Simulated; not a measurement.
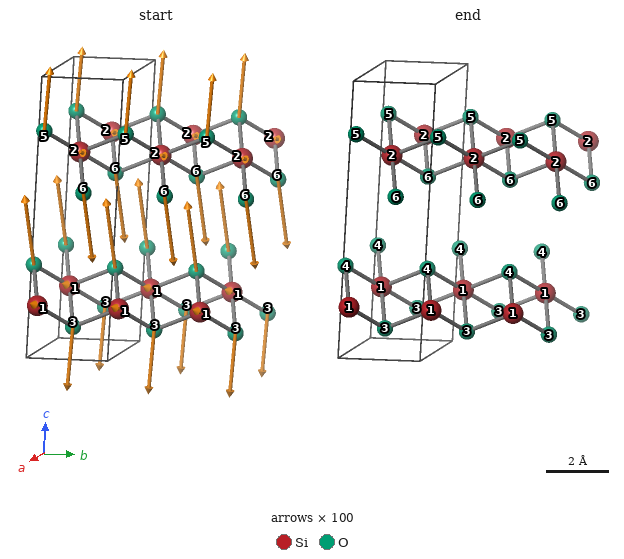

The structure of a crystal of SiO2 (a generated structure, set up in P-1) before (left) and after (right) a relaxation, at one scale. The orange arrows give the displacements (the part carried along by the change of the cell is left out), magnified 100 times.

A ball-and-stick model of the cell of the calculation, repeated 2 × 3 × 1 with one cell outlined, seen slightly off an axis.

All numbers below come from an electronic-structure code, DFT PBE+D3(BJ), scalar-relativistic, plane waves, PAW.

The input:
```yaml
crystal:
  lattice:
    - [2.6594517167, -0.0005068095, -0.0384544652]
    - [-1.3291083664, 2.3036651818, 0.0277019126]
    - [-1.1567819162, -0.8135707551, 9.0992087906]
  atoms:
    - { symbol: Si, position: [0.8319446768, 0.417106018, 0.249302812] }
    - { symbol: Si, position: [0.1680553232, 0.582893982, 0.750697188] }
    - { symbol: O, position: [0.4334315969, 0.7166630328, 0.1495940484] }
    - { symbol: O, position: [0.2305127702, 0.1175572208, 0.3490641777] }
    - { symbol: O, position: [0.5665684031, 0.2833369672, 0.8504059516] }
    - { symbol: O, position: [0.7694872298, 0.8824427792, 0.6509358223] }
basis:
  ecutwfc: 420
kpoints:
  mp_grid: { grid: [10, 10, 4] }
hamiltonian:
  xc: pbe
  dispersion: d3bj
scf:
  occupations: { method: gaussian, width: 0.02 }
output:
  forces: true
  stress: true
  eigenvalues: true
relax:
  adjacent_minimum: "off"
  f_tol: 0.01
  max_steps: 30
  cell: { stress_tol: 0.1, fix: [volume] }
```

Launched with:
```bash
dft run input.yaml --threads 1 --pin off --max-ram 2560MiB --backend cpu --events-out ev --progress --plain --runs-dir out
```

> Describe what moved and what it gained.

The largest moves relative to the cell, 0.026 Å, are those of O4 and O6. O6 goes along [−3 0 −2]. Largest moves by element: O 0.026 Å, Si 0.004 Å. The drawn cell changes at constant volume: a = b 2.660 → 2.682 Å (+0.8 %), c 9.208 → 9.068 Å (−1.5 %), α 90.2° → 90.0°, β 98.0° → 98.5°. Near-neighbour distances that change, for instance: Si1–O3 1.783 → 1.798 Å. The space group (tolerance 0.01 Å) goes from C2/m (No. 12) to R-3m (No. 166). Over 5 accepted moves (7 points after the start) the energy falls by 5.3 meV per atom. The largest force component goes from 0.47 to 0.00018 eV/Å. Pressure: 7.44 GPa at the start and 1.44 GPa at the end. The SCF was repeated twice at an unchanged geometry on a basis and grid sized afresh for the cell, which shifted the energy by 0.1 meV per atom at most. The run took 53 s on 1 thread of Intel(R) Xeon(R) 6975P-C (Granite Rapids) (shared host), peak memory 0.5 GiB.
